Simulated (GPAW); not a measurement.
# HfC (Pmm2) in GPAW: single point with PBE

Aim: the single point of HfC with PBE.

Everything below comes from runs of GPAW 26.7.0. Logs are shortened: lines on timing, memory, paths and dates and some standing lists are left out, and cuts for length are marked. The log counts tension as positive stress, the text compression.

**1. The structure**

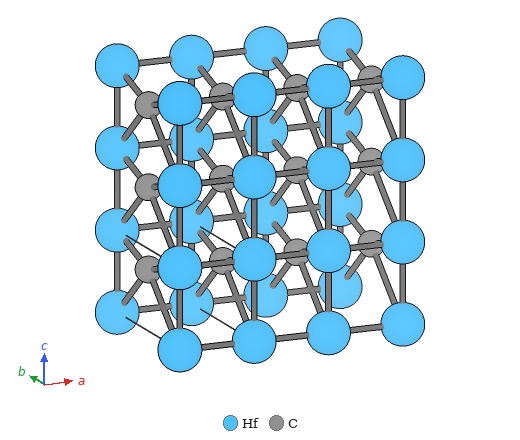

The structure, seen slightly off an axis (hafnium blue, carbon grey).

The cell was built by a generator and needn't be a form met in nature.

**2. Single point, PBE**

run.py

```python
from ase import Atoms
from ase.dft.bandgap import bandgap
from ase.io import write
from ase.units import GPa
from gpaw import GPAW, PW

atoms = Atoms(['Hf', 'C'],
              cell=[[2.43942588, 0.0, 0.0],
                    [0.0, 4.69499661, 0.0],
                    [0.0, 0.0, 2.56227473]],
              scaled_positions=[[0.0, 0.0, 0.0],
                                [0.0, 0.5, 0.75]],
              pbc=True)

calc = GPAW(mode=PW(550),
            xc='PBE',
            kpts={'size': (9, 5, 8), 'gamma': True},
            occupations={'name': 'fermi-dirac', 'width': 0.05},
            nbands=18,
            maxiter=120,
            txt='gpaw.txt')
atoms.calc = calc
energy = atoms.get_potential_energy()
forces = atoms.get_forces()
stress = atoms.get_stress()
calc.write('gs.gpw')
write('result.traj', atoms)
print(f'Energy: {energy:.6f} eV')
print('Forces (eV/A):')
print(forces.round(4))
print('Stress (GPa):', (stress / GPa).round(3))
print('Fermi level:', round(calc.get_fermi_level(), 4), 'eV')
print(f'Gap: {bandgap(calc)[0]:.4f} eV, direct: {bandgap(calc, direct=True)[0]:.4f} eV')
```

Potentials or basis: GPAW PAW data sets (gpaw-data 1.2.1), pw.

On the command line:

```bash
OMP_NUM_THREADS=1 python run.py
```

gpaw.txt:

```text
__  _  _
 | _ |_)|_||  |
 |__||  | ||/\| - 26.7.0

Input parameters:
  mode=PW(ecut=550.0),
  kpts=MonkhorstPack(size=(9, 5, 8), gamma=True),
  maxiter=120,
  nbands=18,
  occupations=Occupations(name='fermi-dirac', width=0.05),
  xc=XC(name='PBE')

Diagonalizing LCAO Hamiltonian
Converting LCAO to pw mode
    .-----.
   /|     |
  / |     |
 *  .-----.
 | /     /
 |/     /
 Hf----*

Atoms  # Å, Bohr magnetons
|   | symbol |        x |        y |        z |    initial magnetic moments |
|---|--------|----------|----------|----------|-----------------------------|
| 0 |     Hf | 0.000000 | 0.000000 | 0.000000 | ( 0.0000,  0.0000,  0.0000) |
| 1 |      C | 0.000000 | 2.347498 | 1.921706 | ( 0.0000,  0.0000,  0.0000) |

Unit cell  # Å
| periodic |        x |        y |        z |  lengths |    angles |
|----------|----------|----------|----------|----------|-----------|
|      yes | 2.439426 | 0.000000 | 0.000000 | 2.439426 | 90.000000 |
|      yes | 0.000000 | 4.694997 | 0.000000 | 4.694997 | 90.000000 |
|      yes | 0.000000 | 0.000000 | 2.562275 | 2.562275 | 90.000000 |

Number of symmetries: 4
Symmetry operations  # r_c * U_cc + t_c -> r_c
|   | kind |            matrix            |
|---|------|------------------------------|
| 0 |  E   |  1, 0, 0,  0, 1, 0,  0, 0, 1 |
| 1 |  σ   |  1, 0, 0,  0,-1, 0,  0, 0, 1 |
| 2 |  σ   | -1, 0, 0,  0, 1, 0,  0, 0, 1 |
| 3 |  C2  | -1, 0, 0,  0,-1, 0,  0, 0, 1 |

BZ-sampling:
  Number of BZ points: 360
  Number of IBZ points: 75

  Monkhorst-Pack size: [9, 5, 8]
  Monkhorst-Pack shift: [0.0, 0.0, 0.0625]

K-points  # in reciprocal-cell coordinates
|     |                                coordinates |     weight |
|-----|--------------------------------------------|------------|
|   0 | (  0.00000000,   0.00000000,   0.00000000) | 0.00277778 |
|   1 | (  0.00000000,   0.00000000,   0.12500000) | 0.00555556 |
|   2 | (  0.00000000,   0.00000000,   0.25000000) | 0.00555556 |
|   3 | (  0.00000000,   0.00000000,   0.37500000) | 0.00555556 |
|   4 | (  0.00000000,   0.00000000,   0.50000000) | 0.00277778 |
|   5 | (  0.00000000,   0.20000000,   0.00000000) | 0.00555556 |
|   6 | (  0.00000000,   0.20000000,   0.12500000) | 0.01111111 |
|   7 | (  0.00000000,   0.20000000,   0.25000000) | 0.01111111 |
|   8 | (  0.00000000,   0.20000000,   0.37500000) | 0.01111111 |
|   9 | (  0.00000000,   0.20000000,   0.50000000) | 0.00555556 |
| ... |                                            |            |
|  74 | (  0.44444444,   0.40000000,   0.50000000) | 0.01111111 |

Plane wave coefficients: 870
Cutoff: 550.0 eV

Spin-components: 1 (collinear spins)
Bands:           18
Projectors:      11
Spin-degeneracy: 2
Datatype:        complex128

Parallelization:
  kpt:    1
  domain: 1
  band:   1

Density:
  Valence electrons: 16.0
  Components: 1
  Grid points: [14 27 14]
  Charge: 0.0  # |e|

Potential:
  Grid points: [14 27 14]

species:
  Hf:
    name:    Hafnium
    Z:       72.0
    valence: 12
    core:    60
    charge:  0.0  # [|e|]
    compensation charges:
      type: gauss
      rc: 0.41  # [Å]
      lmax: 2
    cutoffs:
      filter: 2.36  # [Å]
      core: 4.02  # [Å]
    projectors
    | kind |    occ | energy [eV] | rcut [Å] |
    |------|--------|-------------|----------|
    |   5s |  2.000 |     -66.831 |    1.397 |
    |   6s |  2.000 |      -5.097 |    1.397 |
    |   5p |  6.000 |     -35.599 |    1.307 |
    |   6p |  0.000 |      -1.401 |    1.307 |
    |   5d |  2.000 |      -2.699 |    1.334 |
    |    d |        |      24.513 |    1.334 |

    Using partial waves for Hf as LCAO basis

  C:
    name:    Carbon
    Z:       6.0
    valence: 4
    core:    2
    charge:  0.0  # [|e|]
    compensation charges:
      type: gauss
      rc: 0.20  # [Å]
      lmax: 2
    cutoffs:
      filter: 1.14  # [Å]
      core: 1.14  # [Å]
    projectors
    | kind |    occ | energy [eV] | rcut [Å] |
    |------|--------|-------------|----------|
    |   2s |  2.000 |     -13.751 |    0.635 |
    |   2p |  2.000 |      -5.284 |    0.635 |
    |    s |        |      13.461 |    0.635 |
    |    p |        |      21.927 |    0.635 |
    |    d |        |       0.000 |    0.635 |

    Using partial waves for C as LCAO basis

Reference energy: -410913.743391  # eV

eigensolver:
  PPCG
  Converge bands: occupied
  niter=2

density mixing:
  MSR1-Mixer
  Pratt-step length: 0.05
  Maximum mixing coefficient: 0.75
  Old densities: 10
  SVD Regularization: 0.005
  Good broyden scale: 1.0
  Trust region scale: 1.0
  Backstep threshold: 4.0
  History deletion threshold: 6.0
  Fourier metric: weight=20.0, sigma=0.015

occupation numbers:
  Fermi-Dirac:
    width: 0.0500  # eV

poisson solver:
  ecut: 4400.0  # eV

xc functional:
  name: PBE with 2 nearest neighbor stencil

convergence criteria:
- Maximum [total energy] change in last 3 cyles: 0.0005 eV / valence electron
- Maximum integral of absolute [dens]ity change: 0.0001 electrons / valence electron
- Maximum integral of absolute [eigenst]ate change: 4e-08 eV^2 / valence electron
maximum number of iterations: 120

SCF iterations
|iter     | |      energy | eigst |  dens |
|---------|-|-------------|-------|-------|
|iter:   1| |  -11.761719 | -0.07 |       |
|iter:   2| |  -11.730069 | -2.64 | -1.15 |
|iter:   3| |  -11.807573 | -2.08 | -1.18 |
|iter:   4| |  -11.649586 | -2.27 | -1.34 |
|iter:   5| |  -11.626438 | -3.38 | -1.67 |
|iter:   6| |  -11.626923 | -4.33 | -2.40 |
|iter:   7| |  -11.627022c| -5.30 | -2.90 |
|iter:   8| |  -11.627026c| -6.45 | -3.58 |
|iter:   9| |  -11.627026c| -8.08c| -4.36c|

Converged in 9 steps
Energy contributions relative to reference atoms: (reference = -410913.743391)

Energy contributions:
  Kinetic:          24.981409
  Coulomb:         -21.035049
  Zero:             -0.438871
  External:          0.000000
  Xc:              -15.129864
  Entropy:          -0.009305
  Spinorbit:         0.000000
  ----------------------------
  Free energy:     -11.631678
  Extrapolated:    -11.627026

dipole moment: (-13.718700, -16.979752, -8.231486)  # |e|*Ang

Fermi level: 8.768
Eigenvalues  # (at kpt = [0.000, 0.000, 0.000])
| band index |      eig [eV] | occ [0-2] |
|------------|---------------|-----------|
|          0 |       -52.491 |     2.000 |
|          1 |       -21.451 |     2.000 |
|          2 |       -20.162 |     2.000 |
|          3 |       -19.673 |     2.000 |
|          4 |        -2.990 |     2.000 |
|          5 |         4.492 |     2.000 |
|          6 |         6.257 |     2.000 |
|          7 |         6.534 |     2.000 |
|          8 |        11.900 |     0.000 |
|          9 |        13.211 |     0.000 |
|         10 |        13.898 |     0.000 |
|         11 |        15.040 |     0.000 |
|         12 |        16.320 |     0.000 |
|         13 |        19.288 |     0.000 |
|         14 |        19.326 |     0.000 |
|         15 |        23.034 |     0.000 |
|        ... |               |           |
|         17 |        27.308 |     0.000 |

No gap
No difference between direct/indirect transitions

Forces  # eV/Ang
|       x |       y |        z |
|---------|---------|----------|
| 0.00000 | 0.00000 |  0.10821 |  # Hf   0
| 0.00000 | 0.00000 | -0.10802 |  # C    1

Stress tensor  # eV/Ang^3
|         x |        y |         z |
|-----------|----------|-----------|
| -0.344923 | 0.000000 |  0.000000 |
|  0.000000 | 0.302353 |  0.000000 |
|  0.000000 | 0.000000 | -0.187553 |

# Writing to gs.gpw (mode='')
```

It took 17 s on 1 thread of Arm Neoverse V2, shared host; peak memory 0.16 GiB.

The run converged, but some of its settings lie outside the range that counts as converged, so its numbers aren't taken as properties of the crystal.

What came out:

| Item | Value |
| --- | --- |
| Free energy | -11.6317 eV |
| Pressure | 12.3 GPa |
| Largest force | 0.108 eV/Å |
| Band gap on the k mesh | none (metal or under the smearing width) |

Caveat: the cutoff is short for stress and forces, so pressures can be off by a GPa or more.
